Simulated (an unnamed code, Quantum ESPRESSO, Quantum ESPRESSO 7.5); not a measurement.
# Co(0001), 4 layers, one monolayer of C on top sites: vacuum level and surface dipole

Aim: the work function of each face of Co(0001), 4 layers, one monolayer of C on top sites, and how it moves with functional, pseudopotentials and boundary condition.

Main program and level: Quantum ESPRESSO 7.5; plane-wave DFT, PBE, GBRV ultrasoft pseudopotentials (geometry and cross-check by the unnamed code with PAW datasets; geometry under PBE).

**1. Starting point**

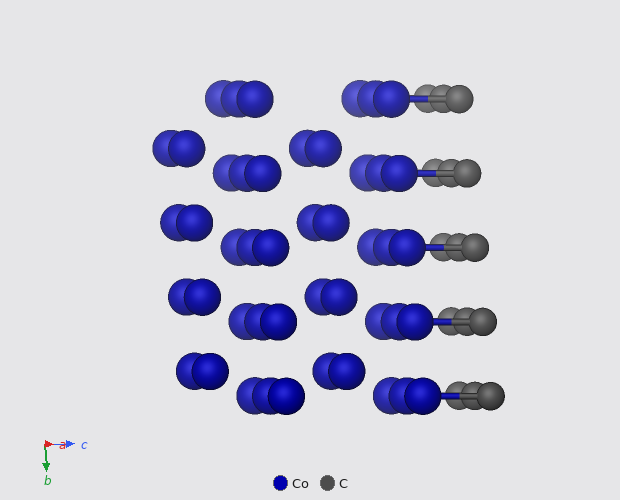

The cell as given, from the side, with the c axis across the page (cobalt blue, carbon dark grey). 2×4×1 cells are drawn. Some periodic images of atoms are drawn too.

The cell holds 5 atoms: 4 Co and 1 C. Cell: a = 2.510 Å, b = 2.510 Å, c = 25.107 Å, α = 90.0°, β = 90.0°, γ = 60.0°. It derives from Co. Vacuum lies along c.

Structure file:

```cif
data_structure
_symmetry_space_group_name_H-M 'P 1'
_symmetry_Int_Tables_number 1
_cell_length_a 2.5100
_cell_length_b 2.5100
_cell_length_c 25.1068
_cell_angle_alpha 90.000
_cell_angle_beta 90.000
_cell_angle_gamma 60.000
_cell_volume 136.98
loop_
_atom_site_label
_atom_site_type_symbol
_atom_site_fract_x
_atom_site_fract_y
_atom_site_fract_z
_atom_site_occupancy
Co1 Co 0.66667 0.66667 0.33059 1
Co2 Co 0.00000 0.00000 0.41167 1
Co3 Co 0.66667 0.66667 0.49274 1
Co4 Co 0.00000 0.00000 0.57382 1
C5 C 0.00000 0.00000 0.65428 1
```

**2. Geometry from the unnamed code**

A relaxation in the unnamed code fixes the structure of this slab for the runs on it.

File input.yaml:

```yaml
crystal:
  lattice:
    - [2.51, 0.0, 0.0]
    - [1.255, 2.1737237635, 0.0]
    - [0.0, 0.0, 25.10683]
  atoms:
    - { symbol: Co, position: [0.6666666667, 0.6666666667, 0.3305873342], spin: 1.7 }
    - { symbol: Co, position: [0.0, 0.0, 0.411665272], spin: 1.7 }
    - { symbol: Co, position: [0.6666666667, 0.6666666667, 0.4927432097], spin: 1.7 }
    - { symbol: Co, position: [0.0, 0.0, 0.5738211475], spin: 1.7 }
    - { symbol: C, position: [0.0, 0.0, 0.6542773421] }
magnetization:
  spin_polarized: true
kpoints:
  mp_grid: { grid: [12, 12, 1] }
hamiltonian:
  xc: pbe
scf:
  occupations: { method: fermi_dirac, width: 0.1 }
  convergence: { dr2_threshold: 1.0e-08 }
efield:
  axis: 3
  dipole_correction: true
  ramp_position: 0.97
  ramp_width: 0.04
relax:
  f_tol: 0.01
  constraints: [{ sites: [0, 1] }]
output:
  write_potential: true
  write_density: true
  volumetric_format: npy
```

The run is started by

```sh
$ dft run input.yaml --threads 4 --pin off --max-ram 8192MiB --backend cpu --events-out ev --progress --plain --runs-dir out
```

Numbers of over 12 decimals in the logs are rounded to 6 here.

Output:

```text
Engine: dft, x86_64-unknown-linux-gnu
Pseudopotentials: kind: paw
Pseudopotential: Co, paw, valence charge 17, recommended cutoff 420 eV (normal), Co.paw
Pseudopotential: C, paw, valence charge 4, recommended cutoff 420 eV (normal), C.paw
Functional definition: PBE
  parameter kappa = 0.804
  parameter beta = 0.066725
  exchange = pbe_x(kappa = kappa, mu = beta*pi^2/3)
  correlation = pbe_c(beta = beta)
Crystal: 5 atoms, lattice volume = 136.984 Å³
Basis set: ecut = 420 eV, 2681 PW (Γ), exchange–correlation on 36×36×360 points (8 copies of the dense FFT grid, shifted against one another)
Bands: 48, of which v1, the nominal top of the filled ones, is band 36 counted from 1 (35 counted from 0)
Symmetry: 6 space group operations
k-points: 19 of 144 (time reversal used)
Non-local potential: Co, projectors of the file, l = 0: 3, l = 1: 2, l = 2: 3, l = 3: 1
Non-local potential: C, projectors of the file, l = 0: 2, l = 1: 2, l = 2: 1
PAW form: soft (Blöchl's): semilocal exchange-correlation on the pseudo side does not see the compensation charge
PAW one-centre angular grid: Co, 590 points (default); XC on 64 Gauss nodes
PAW one-centre angular grid: C, 110 points (default); XC on 64 Gauss nodes
Initial density: superposition of atomic densities (neutral atoms: chi_scale 0, normalization atom)
Starting moments: Σ|m| = 6.8 μB on 4 of 5 sites
Initial wavefunctions: pseudopotential atomic-orbital guess
Functional: x = pbe(κ = 0.804, μ = 0.219515), c = pbe(β = 0.066725)
SCF iter   1: F=—  HF=-20748.061159 eV  |F-HF|=—  |Δ(HF+E_count)|=         —  Δρ=4.50e-2 (↑1.62e-2 ↓4.50e-2)  dr2=6.85e0  dr2_m=4.85e-1  M=6.551 μB ∫|m|=6.897 μB  β_m=1.00  ethr=3.10e-3  p=0.000 e·Å  D=2.07e-6 V/Å  ΔV_dip=-0.00 eV  dr2_dipole=2.34e-1  V_vac-E_F(+/−)=7.34/7.34 eV  ⟨swp⟩=11.6  Hψ=9521  notcnv=0  defer=13
Mixer restart at iter 1: flushing history
efield: sawtooth ramp at fractional position 0.9700 (set: `efield.ramp_position`, or a place that a band, a saddle search or an elastic batch's reference lends), width 0.0400; the density the first Hamiltonian is built on has a dipole p = 0.000 e·Å; the dipole correction subtracts the counter field D = 2.07e-6 V/Å, which shifts the + side's vacuum level by -0.00 eV against the − side's; the planar-averaged density in the ramp window peaks in size at 4.1e-6 e/Å³
preconditioner: auto → LDOS  [metal: Δε(μ)=0.005 eV  Ē_g=6.807 eV  σ=0.100 eV  W_gap=0.01  n_scr=18 (ndim 8)  ℏωp=20.1 eV  f_vac=0.551  D(μ)=5.27/eV (n_scr^D=20)]
spin=Collinear: LDOS preconditioning applied to the charge; magnetization (m = ρ↑ − ρ↓) channel mixes plain (no charge-response kernel on spin).
SCF iter   2: F=—  HF=-20747.592746 eV  |F-HF|=—  |Δ(HF+E_count)|=   4.68e-1  Δρ=1.28e-2 (↑1.28e-2 ↓1.02e-2)  dr2=4.13e-1  dr2_m=7.65e-2  M=6.519 μB ∫|m|=7.207 μB  β_m=0.34  ethr=3.10e-3  p=-0.011 e·Å  D=-1.44e-2 V/Å  ΔV_dip=0.36 eV  dr2_dipole=5.47e-2  V_vac-E_F(+/−)=6.93/6.57 eV  ⟨swp⟩=2.7  Hψ=3219  notcnv=0  defer=52
density mixer auto → msr1: a metal under ldos (density of states about μ 2.99 of a free-electron gas's, 18 screened modes)
SCF iter   3: F=—  HF=-20748.834333 eV  |F-HF|=—  |Δ(HF+E_count)|=    1.24e0  Δρ=7.51e-3 (↑7.11e-3 ↓7.51e-3)  dr2=3.05e-1  dr2_m=3.98e-2  M=6.512 μB ∫|m|=7.253 μB  β_m=0.53  ethr=5.74e-4  p=-0.022 e·Å  D=-2.89e-2 V/Å  ΔV_dip=0.72 eV  dr2_dipole=1.70e-1  V_vac-E_F(+/−)=6.77/6.05 eV  ⟨swp⟩=2.6  Hψ=3188  notcnv=0  defer=53
SCF iter   4: F=—  HF=-20749.775777 eV  |F-HF|=—  |Δ(HF+E_count)|=   9.41e-1  Δρ=7.31e-3 (↑7.31e-3 ↓4.52e-3)  dr2=4.10e-1  dr2_m=3.03e-2  M=6.474 μB ∫|m|=7.273 μB  β_m=0.72  ethr=4.24e-4  p=-0.036 e·Å  D=-4.74e-2 V/Å  ΔV_dip=1.19 eV  dr2_dipole=1.85e-1  V_vac-E_F(+/−)=6.69/5.49 eV  ⟨swp⟩=2.5  Hψ=2616  notcnv=0  defer=53
SCF iter   5: F=—  HF=-20750.101978 eV  |F-HF|=—  |Δ(HF+E_count)|=   3.26e-1  Δρ=4.87e-3 (↑1.88e-3 ↓4.87e-3)  dr2=2.79e-2  dr2_m=9.82e-3  M=6.351 μB ∫|m|=7.190 μB  β_m=0.75  ethr=4.24e-4  p=-0.052 e·Å  D=-6.81e-2 V/Å  ΔV_dip=1.71 eV  dr2_dipole=6.39e-4  V_vac-E_F(+/−)=6.78/5.07 eV  ⟨swp⟩=2.7  Hψ=3439  notcnv=0  defer=65
SCF iter   6: F=—  HF=-20750.112053 eV  |F-HF|=—  |Δ(HF+E_count)|=         —  Δρ=5.51e-3 (↑5.51e-3 ↓3.35e-3)  dr2=2.52e-2  dr2_m=2.31e-2  M=6.261 μB ∫|m|=7.120 μB  β_m=0.75  ethr=3.87e-5  p=-0.052 e·Å  D=-6.89e-2 V/Å  ΔV_dip=1.73 eV  dr2_dipole=3.90e-3  V_vac-E_F(+/−)=6.79/5.07 eV  ⟨swp⟩=2.9  Hψ=4125  notcnv=0  defer=72
SCF iter   7: F=—  HF=-20750.107023 eV  |F-HF|=—  |Δ(HF+E_count)|=   5.03e-3  Δρ=1.83e-3 (↑8.72e-4 ↓1.83e-3)  dr2=5.77e-3  dr2_m=7.59e-4  M=6.247 μB ∫|m|=7.124 μB  β_m=0.77  ethr=3.49e-5  p=-0.054 e·Å  D=-7.07e-2 V/Å  ΔV_dip=1.77 eV  dr2_dipole=2.00e-4  V_vac-E_F(+/−)=6.76/4.99 eV  ⟨swp⟩=2.2  Hψ=3470  notcnv=0  defer=72
SCF iter   8: F=—  HF=-20750.107829 eV  |F-HF|=—  |Δ(HF+E_count)|=   8.06e-4  Δρ=1.95e-3 (↑1.95e-3 ↓9.81e-4)  dr2=9.65e-3  dr2_m=6.04e-4  M=6.248 μB ∫|m|=7.113 μB  β_m=0.60  ethr=8.01e-6  p=-0.054 e·Å  D=-7.13e-2 V/Å  ΔV_dip=1.79 eV  dr2_dipole=6.93e-4  V_vac-E_F(+/−)=6.77/4.98 eV  ⟨swp⟩=2.6  Hψ=3745  notcnv=0  defer=72
SCF iter   9: F=—  HF=-20750.105665 eV  |F-HF|=—  |Δ(HF+E_count)|=   2.16e-3  Δρ=3.62e-4 (↑3.62e-4 ↓3.07e-4)  dr2=4.57e-4  dr2_m=2.13e-5  M=6.247 μB ∫|m|=7.112 μB  β_m=0.61  ethr=8.01e-6  p=-0.054 e·Å  D=-7.10e-2 V/Å  ΔV_dip=1.78 eV  dr2_dipole=2.17e-6  V_vac-E_F(+/−)=6.76/4.98 eV  ⟨swp⟩=2.2  Hψ=2909  notcnv=0  defer=72
SCF iter  10: F=—  HF=-20750.105721 eV  |F-HF|=—  |Δ(HF+E_count)|=   5.55e-5  Δρ=1.91e-4 (↑1.62e-4 ↓1.91e-4)  dr2=1.16e-4  dr2_m=1.74e-5  M=6.247 μB ∫|m|=7.111 μB  β_m=0.67  ethr=6.34e-7  p=-0.054 e·Å  D=-7.09e-2 V/Å  ΔV_dip=1.78 eV  dr2_dipole=2.33e-5  V_vac-E_F(+/−)=6.76/4.98 eV  ⟨swp⟩=2.3  Hψ=3148  notcnv=0  defer=72
SCF iter  11: F=—  HF=-20750.105742 eV  |F-HF|=—  |Δ(HF+E_count)|=   2.10e-5  Δρ=8.37e-5 (↑5.73e-5 ↓8.37e-5)  dr2=2.29e-5  dr2_m=1.63e-6  M=6.248 μB ∫|m|=7.110 μB  β_m=0.68  ethr=1.61e-7  p=-0.054 e·Å  D=-7.10e-2 V/Å  ΔV_dip=1.78 eV  dr2_dipole=4.66e-7  V_vac-E_F(+/−)=6.77/4.98 eV  ⟨swp⟩=2.3  Hψ=2859  notcnv=0  defer=72
SCF iter  12: F=—  HF=-20750.105751 eV  |F-HF|=—  |Δ(HF+E_count)|=   9.04e-6  Δρ=4.46e-5 (↑4.46e-5 ↓2.49e-5)  dr2=3.71e-6  dr2_m=5.11e-7  M=6.248 μB ∫|m|=7.110 μB  β_m=0.65  ethr=3.18e-8  p=-0.054 e·Å  D=-7.09e-2 V/Å  ΔV_dip=1.78 eV  dr2_dipole=1.63e-7  V_vac-E_F(+/−)=6.77/4.99 eV  ⟨swp⟩=2.3  Hψ=3179  notcnv=0  defer=72
[...]
spin=Collinear: LDOS preconditioning applied to the charge; magnetization (m = ρ↑ − ρ↓) channel mixes plain (no charge-response kernel on spin).
SCF iter   2: F=—  HF=-20750.726395 eV  |F-HF|=—  |Δ(HF+E_count)|=   4.56e-4  Δρ=9.39e-4 (↑9.39e-4 ↓6.30e-4)  dr2=2.55e-3  dr2_m=1.57e-4  M=5.687 μB ∫|m|=6.364 μB  β_m=0.41  ethr=1.14e-5  p=-0.058 e·Å  D=-7.62e-2 V/Å  ΔV_dip=1.91 eV  dr2_dipole=1.78e-5  V_vac-E_F(+/−)=6.89/4.97 eV  ⟨swp⟩=1.9  Hψ=2734  notcnv=0  defer=86
density mixer auto → msr1: a metal under ldos (density of states about μ 2.61 of a free-electron gas's, 18 screened modes)
SCF iter   3: F=—  HF=-20750.726279 eV  |F-HF|=—  |Δ(HF+E_count)|=   1.16e-4  Δρ=3.26e-4 (↑3.26e-4 ↓3.08e-4)  dr2=4.02e-4  dr2_m=4.02e-5  M=5.679 μB ∫|m|=6.355 μB  β_m=0.71  ethr=3.54e-6  p=-0.058 e·Å  D=-7.61e-2 V/Å  ΔV_dip=1.91 eV  dr2_dipole=3.26e-5  V_vac-E_F(+/−)=6.88/4.97 eV  ⟨swp⟩=2.0  Hψ=2122  notcnv=0  defer=86
SCF iter   4: F=—  HF=-20750.726576 eV  |F-HF|=—  |Δ(HF+E_count)|=   2.97e-4  Δρ=1.53e-4 (↑1.53e-4 ↓9.70e-5)  dr2=1.34e-4  dr2_m=9.37e-6  M=5.678 μB ∫|m|=6.351 μB  β_m=0.63  ethr=5.59e-7  p=-0.057 e·Å  D=-7.56e-2 V/Å  ΔV_dip=1.90 eV  dr2_dipole=1.85e-5  V_vac-E_F(+/−)=6.88/4.98 eV  ⟨swp⟩=2.1  Hψ=3132  notcnv=0  defer=86
SCF iter   5: F=—  HF=-20750.726578 eV  |F-HF|=—  |Δ(HF+E_count)|=   1.94e-6  Δρ=7.55e-5 (↑7.55e-5 ↓4.44e-5)  dr2=1.10e-5  dr2_m=1.40e-6  M=5.678 μB ∫|m|=6.351 μB  β_m=0.56  ethr=1.87e-7  p=-0.057 e·Å  D=-7.56e-2 V/Å  ΔV_dip=1.90 eV  dr2_dipole=1.14e-6  V_vac-E_F(+/−)=6.88/4.98 eV  ⟨swp⟩=2.1  Hψ=2655  notcnv=0  defer=86
SCF iter   6: F=—  HF=-20750.726578 eV  |F-HF|=—  |Δ(HF+E_count)|=   5.17e-7  Δρ=1.75e-5 (↑1.75e-5 ↓1.50e-5)  dr2=2.23e-6  dr2_m=1.55e-7  M=5.679 μB ∫|m|=6.351 μB  β_m=0.58  ethr=1.53e-8  p=-0.057 e·Å  D=-7.56e-2 V/Å  ΔV_dip=1.90 eV  dr2_dipole=6.53e-7  V_vac-E_F(+/−)=6.87/4.98 eV  ⟨swp⟩=3.1  Hψ=3319  notcnv=0  defer=86
SCF iter   7: F=—  HF=-20750.726581 eV  |F-HF|=—  |Δ(HF+E_count)|=   2.63e-6  Δρ=1.11e-5 (↑9.62e-6 ↓1.11e-5)  dr2=4.09e-7  dr2_m=9.04e-8  M=5.679 μB ∫|m|=6.351 μB  β_m=0.68  ethr=3.09e-9  p=-0.057 e·Å  D=-7.56e-2 V/Å  ΔV_dip=1.90 eV  dr2_dipole=5.87e-8  V_vac-E_F(+/−)=6.87/4.98 eV  ⟨swp⟩=1.9  Hψ=2369  notcnv=0  defer=86
SCF iter   8: F=—  HF=-20750.726582 eV  |F-HF|=—  |Δ(HF+E_count)|=   1.33e-6  Δρ=1.01e-5 (↑1.01e-5 ↓5.09e-6)  dr2=1.67e-7  dr2_m=6.17e-8  M=5.679 μB ∫|m|=6.351 μB  β_m=0.77  ethr=5.69e-10  p=-0.057 e·Å  D=-7.56e-2 V/Å  ΔV_dip=1.90 eV  dr2_dipole=5.02e-8  V_vac-E_F(+/−)=6.87/4.98 eV  ⟨swp⟩=2.4  Hψ=3140  notcnv=0  defer=86
SCF iter   9: F=—  HF=-20750.726582 eV  |F-HF|=—  |Δ(HF+E_count)|=   3.15e-8  Δρ=4.71e-6 (↑4.71e-6 ↓3.00e-6)  dr2=5.85e-8  dr2_m=3.36e-9  M=5.678 μB ∫|m|=6.350 μB  β_m=0.65  ethr=2.32e-10  p=-0.057 e·Å  D=-7.56e-2 V/Å  ΔV_dip=1.90 eV  dr2_dipole=8.08e-11  V_vac-E_F(+/−)=6.87/4.98 eV  ⟨swp⟩=2.6  Hψ=3331  notcnv=0  defer=86
SCF iter  10: F=—  HF=-20750.726582 eV  |F-HF|=—  |Δ(HF+E_count)|=   1.11e-7  Δρ=2.81e-6 (↑2.81e-6 ↓1.16e-6)  dr2=2.25e-8  dr2_m=2.00e-9  M=5.678 μB ∫|m|=6.350 μB  β_m=0.53  ethr=8.12e-11  p=-0.057 e·Å  D=-7.56e-2 V/Å  ΔV_dip=1.90 eV  dr2_dipole=4.43e-10  V_vac-E_F(+/−)=6.87/4.98 eV  ⟨swp⟩=2.8  Hψ=3438  notcnv=0  defer=86
SCF iter  11: F=—  HF=-20750.726583 eV  |F-HF|=—  |Δ(HF+E_count)|=   5.24e-8  Δρ=8.44e-7 (↑8.44e-7 ↓5.66e-7)  dr2=1.45e-9  dr2_m=4.08e-10  M=5.678 μB ∫|m|=6.350 μB  β_m=0.59  ethr=3.13e-11  p=-0.057 e·Å  D=-7.56e-2 V/Å  ΔV_dip=1.90 eV  dr2_dipole=3.58e-10  V_vac-E_F(+/−)=6.87/4.98 eV  ⟨swp⟩=2.0  Hψ=2463  notcnv=0  defer=86
SCF iter  12: F=-20750.726583 eV  HF=-20750.726583 eV  |F-HF|=1.91e-9  |Δ(HF+E_count)|=   1.71e-8  Δρ=7.33e-7 (↑5.35e-7 ↓7.33e-7)  dr2=2.49e-9  dr2_m=5.71e-11  M=5.678 μB ∫|m|=6.351 μB  ethr=2.01e-12  p=-0.057 e·Å  D=-7.56e-2 V/Å  ΔV_dip=1.90 eV  dr2_dipole=5.44e-10  V_vac-E_F(+/−)=6.87/4.98 eV  ⟨swp⟩=6.6  Hψ=11085  notcnv=0
SCF 5 converged in 12 iterations: F = -20750.726583 eV  dr2 = 2.49e-9
relax step   5: F+E_penalty+E_count = -20750.72658252 eV  Δ(F+E_penalty+E_count) = -3.084e-3 eV  max|allowed force component| = 4.092e-3 eV/Å  Δτ_max = 0.0216 Å  (12 SCF iters, accepted)
NSCF: frozen V_eff on 19 k-points
the band table was solved once a step of the walk had ended and its energy, with any forces and stress, was formed, with the checks that follow a solve (9876 applications of the Hamiltonian). They found nothing against the state; the energy, forces and stress were not computed again (output.eigenvalues in the input reference)
WARN: The output density's exchange-correlation potential varies sharply where the density is thin. Do not read a vacuum level from v_tot or v_xc, or from such a field of the output density. On a cell that repeats whose density bears no net charge and no dipole along the vacuum's axis use v_es (v_loc + v_h of the components); under efield.dipole_correction with no amplitude use v_es + v_field, which holds any externa [...]
SCF converged after 12 iterations
Magnetization: 5.6785 μB (38.8392 up, 33.1608 down)
Absolute magnetization: 6.3524 μB (∫|ρ↑−ρ↓|, with the PAW one-centre terms)
Spin contamination: 0.1477 ħ² per cell (⟨S²⟩ above its minimum at these occupations)
Per-site moments (μB) at R_I (Å): [(1.830904, 1.030734), (1.764084, 1.015227), (1.702095, 1.015227), (0.604820, 0.677588), (-0.041419, 0.677588)]
Free energy (F): -20750.726583 eV
Harris-Foulkes:  -20750.726583 eV  (|F-HF|=1.91e-9)
Internal energy: -20750.554438 eV  (E = F + TS)
E sigma→0 (E₀):  -20750.640510 eV
Entropy (-TS):   -0.172145 eV (-34.429 meV/atom)
Fermi energy:    2.736044 eV
Dipole field:    D = -0.075613 V/Å  (p = -0.057241 e·Å, saw-weighted, corrected)
Work function:   Φ+ = 6.8750 eV   Φ− = 4.9766 eV
Levels:          The Fermi level and band energies are counted from a zero that moves with the ramp; work functions are not
--- Per-component energies (eV) ---
  E_band       = -2072.590140
  E_kinetic    = 1891.517248
  E_local      = -166848.356660  (includes V_loc(G=0)·N_el)
  E_nonlocal   = 1847.994395
  E_hartree    = 81938.899057
  E_xc         = -679.421506
  E_vxc        = -873.881830  (∫ρ·V_xc dr)
  E_paw        = -6160.780821  (= ΣΔE_a)
  E_vpaw       = -1963.936621  (= ΣTr[D̂ρ^β])
  E_aug_tail   = 0.000313  (compensation charges beyond the density's cutoff)
  E_efield     = 0.002164  (sawtooth field / dipole correction)
  E_vefield    = -3.731357  (∫n·V_field dr)
  E_ewald      = 67259.591373
  E_smearing   = -0.172145  (= −TS)
  E_closure    = -0.000000  (closes the sum)
  Σ components = -20750.726583   (vs F -20750.726583, Δ=0.00e0)
--- Forces (eV/Å), atoms counted from 1 ---
  atom   1  Co     0.00000000     0.00000000     0.34434421
  atom   2  Co    -0.00000000     0.00000000    -0.34396695
  atom   3  Co    -0.00000000    -0.00000000    -0.00221846
  atom   4  Co     0.00000000     0.00000000    -0.00223240
  atom   5  C      0.00000000    -0.00000000     0.00409175
  max |Σ_I F_I| component: 1.81e-5 eV/Å
--- Band table (eV; the first three rows and the last of 38) ---
  k-point 0 ↑: bands = [... 32 lower, 0.9854, 0.9854, 1.2755, 1.3536, 1.3536, 1.5966, 1.5966, 1.7929, ... 8 higher]
  k-point 1 ↑: bands = [... 32 lower, 0.8402, 0.9763, 0.9824, 1.2070, 1.3245, 1.5080, 1.5909, 1.8118, ... 8 higher]
  k-point 2 ↑: bands = [... 32 lower, 0.7378, 0.8518, 1.0555, 1.1546, 1.2842, 1.5813, 1.6680, 1.8534, ... 8 higher]
  k-point 18 ↓: bands = [... 32 lower, 2.5753, 3.2365, 3.2623, 3.5261, 3.7080, 3.7350, 3.7959, 6.0967, ... 8 higher]
--- Relaxed structure (5 steps of the walk, 5 accepted, 0 SCFs on fresh bases) ---
  F+E_penalty+E_count = -20750.72658252 eV   max|allowed force component| = 4.092e-3 eV/Å
  atoms:
    - { symbol: Co, position: [0.666667, 0.666667, 0.3305873342] }
    - { symbol: Co, position: [0, 0, 0.411665272] }
    - { symbol: Co, position: [0.666667, 0.666667, 0.490898] }
    - { symbol: Co, position: [2.8867726541870766e-18, 0, 0.575568] }
    - { symbol: C, position: [-2.1950808857723564e-17, 0, 0.640994] }
```

Elapsed: 27 s, on 4 threads of Intel Xeon 6975P-C (Granite Rapids), shared host; peak memory 0.6 GiB; 96 s of CPU time.

(Part 1 of 7 ends here.)

[Logs are printed without paths, hosts, clocks, repeated set-up lines and the standing remarks that a program may print on its own settings, such as how far it seeks lower states.]

[Hosts, paths, dates, database ids (printed as entryN), source tags and the programs' standing remarks are cut or masked in the printed files.]

[Maps of the electrostatic potential energy from the unnamed code leave out the sawtooth potential of an applied field or a dipole correction, so their vacuum need not be flat; planar profiles and work functions include it.]
